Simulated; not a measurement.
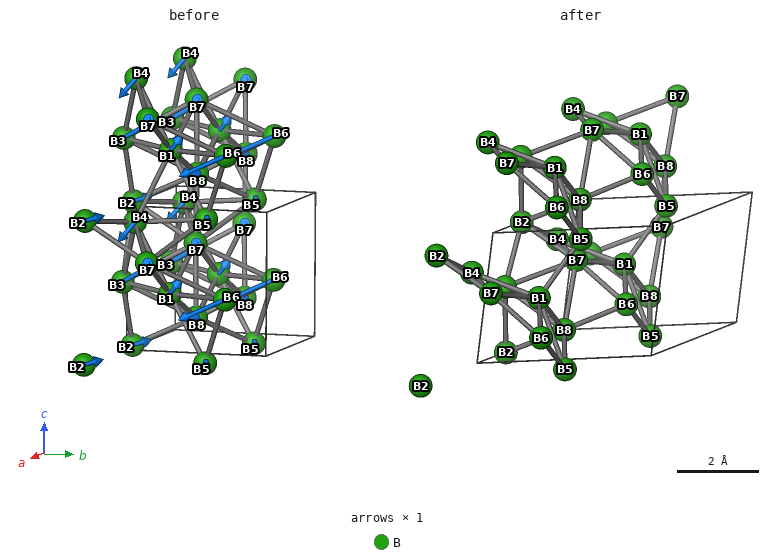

The structure of a crystal of B (built on the beta-tungsten (A15)_223 type) (coarse preliminary run) before (left) and after (right) a relaxation, at one scale. The blue arrows give the displacements (the part carried along by the change of the cell is left out), at their true length.

A ball-and-stick model of the cell of the calculation, repeated 2 × 1 × 2 with one cell outlined, seen slightly off an axis.

The calculation used DFT PBE, scalar-relativistic, plane waves, PAW. (plane-wave cutoff 420 eV; k-point mesh 6 × 6 × 6; occupations gaussian; smearing width 0.1 eV; no spin polarisation; cell and atoms relaxed; force threshold 0.015 eV/Å; at most 120 steps)

Q: Describe what moved and what it gained.

A: The atom that moves furthest relative to the cell is B6 (1.32 Å along [1 −2 −1]). The drawn cell changes as follows: a 3.636 → 4.340 Å (+19.4 %), b 3.622 → 4.363 Å (+20.5 %), c 3.589 → 3.254 Å (−9.3 %), α 90.0° → 80.2°, β 91.2° → 101.2°, γ 91.4° → 111.1°; the volume changes by +18.7 %. Some distances before and after: B3–B6 1.981 → 4.529 Å, B1–B6 2.152 → 4.502 Å, B1–B3 2.285 → 3.657 Å, B1–B4 2.021 → 3.340 Å. Bond angles that change, for instance: B2–B4–B3 113.1° → 177.4°, B1–B4–B5 121.9° → 178.1°, B8–B7–B8 172.8° → 123.0°. The space group stays P1 (No. 1). The energy falls by 1328 meV per atom in 22 accepted moves (25 points after the start). Largest force component: 1.1 eV/Å at the start, 0.004 eV/Å at the end. The pressure goes from 17.77 to 0.01 GPa. The line search rejected the trial step at point 13 of the run, counted from 0. The SCF was repeated twice at an unchanged geometry on a basis and grid sized afresh for the cell, which shifted the energy by 42.5 meV per atom at most. The run took roughly 4 core-minutes on a shared host.
